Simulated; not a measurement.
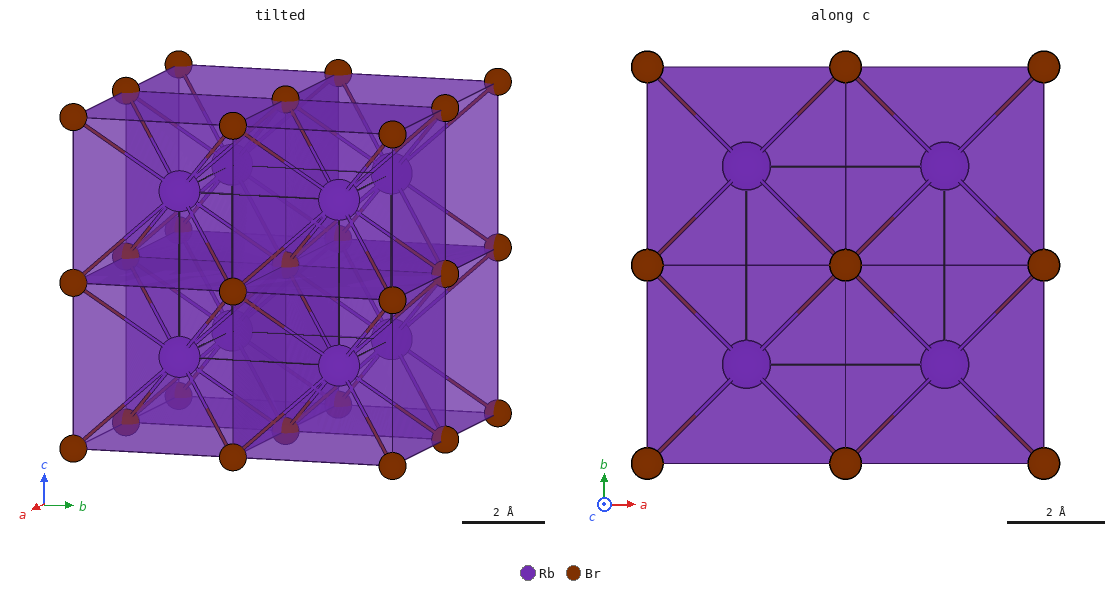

Crystal structure, polyhedral style, seen slightly off an axis and along the c axis. The wireframe shows the conventional unit cell. A few atoms beyond the faces are included.

RbBr, caesium chloride (CsCl, B2) type, space group Pm-3m (No. 221), a = 4.128 Å, b = 4.128 Å, c = 4.128 Å, α = 90.00°, β = 90.00°, γ = 90.00°. The model was built from a structure type filled with these elements by a generator (whether the compound takes this form wasn't checked). Earlier steps of the study may have refined or changed the cell and positions. It was run through an electronic-structure code as a DFT input.

This one geometry was computed with an electronic-structure code (DFT, plane waves, PAW) at six levels of theory: PBE0, r2SCAN, r2SCAN0, LDA, PBE and Hartree-Fock. It was relaxed beforehand with r2SCAN.

Which level gives the highest pressure at this volume, and what does that say about its equilibrium volume?

Answer. Highest: Hartree-Fock (2.6 GPa), which points to the largest equilibrium volume. Lowest, with the smallest volume: LDA (-2.0 GPa). Levels within 0.5 GPa of each other can't be told apart.

How does the band gap change with the level of theory?

Answer. LDA: a gap of 3.67 eV, indirect; PBE: a gap of 4.08 eV, indirect; r2SCAN: a gap of 4.82 eV, indirect; PBE0: a gap of 5.96 eV, indirect; r2SCAN0: a gap of 6.38 eV, indirect; Hartree-Fock: a gap of 11.96 eV, indirect.

Collect the results in a table.

Answer.
| level | cutoff (eV) | k-mesh of the run's cell | gap (eV) | pressure (GPa) |
| --- | --- | --- | --- | --- |
| PBE0 | 420 | 4×4×4 | 5.96 | 0.4 |
| r2SCAN | 500 | 6×6×6 | 4.82 | 0.0 |
| r2SCAN0 | 500 | 4×4×4 | 6.38 | -0.1 |
| LDA | 420 | 6×6×6 | 3.67 | -2.0 |
| PBE | 420 | 6×6×6 | 4.08 | 0.8 |
| Hartree-Fock | 420 | 4×4×4 | 11.96 | 2.6 |

Gaps are taken on the k-mesh or band path of each run.

Time and hardware: 6 timed runs behind this (inputs of 2 atoms) needed 3.3 to 94 s of wall time each (median 43 s), on 2 threads (processor not recorded). Among them: LDA single point, 3.3 s; PBE band structure, 7.5 s; r2SCAN single point, 11 s; PBE0 single point, 90 s; r2SCAN0 single point, 94 s. Launch command: `dft run input.yaml --threads 2 --pin off --max-ram 2211MiB --backend cpu --events-out ev --progress --plain --runs-dir out`. The times give a sense of scale, and aren't a controlled comparison. The program was a development build.
